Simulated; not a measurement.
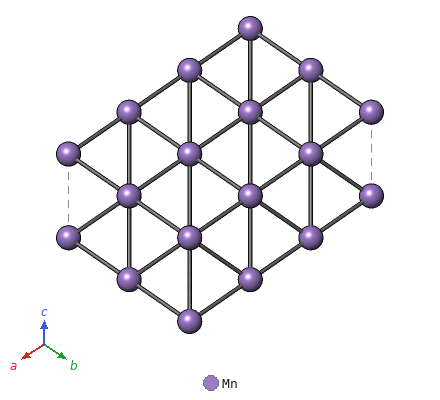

Mn (I4/mmm, No. 139): the input geometry of an electronic-structure calculation (not necessarily at equilibrium); the starting structure was generated, so it need not be a known form of this composition.

```cif
data_structure
_symmetry_space_group_name_H-M 'P 1'
_symmetry_Int_Tables_number 1
_cell_length_a 2.6112
_cell_length_b 2.6112
_cell_length_c 3.5272
_cell_angle_alpha 90.000
_cell_angle_beta 90.000
_cell_angle_gamma 90.000
_cell_volume 24.05
loop_
_atom_site_label
_atom_site_type_symbol
_atom_site_fract_x
_atom_site_fract_y
_atom_site_fract_z
_atom_site_occupancy
Mn1 Mn 0.00000 0.00000 0.00000 1
Mn2 Mn 0.50000 0.50000 0.50000 1
```

**What will an integrated-DPC-like image along [111] show? Simulated as the projected potential of neutral atoms (B = 0.5 Å²) blurred by a 1.23 Å probe, the thin-sample limit of integrated differential phase contrast. Shot noise and the speckle of an amorphous layer were added.**

The columns repeat on a centred rectangular net of 2.55 × 3.69 Å (plane group c2mm). All columns are alike (Mn). The shortest distance between visible columns is 2.24 Å in projection. Along the beam the structure repeats every 2.55 Å (by the cell; the image doesn't show it).

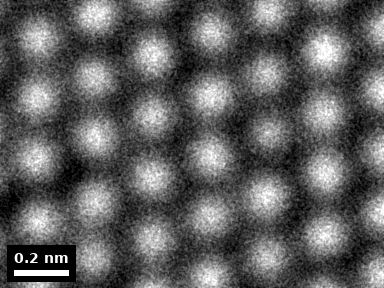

The simulated image.

Run time: the run behind this (2 atoms in its input) took 8.9 s of wall time on 2 threads (processor not recorded). The program was a development build.
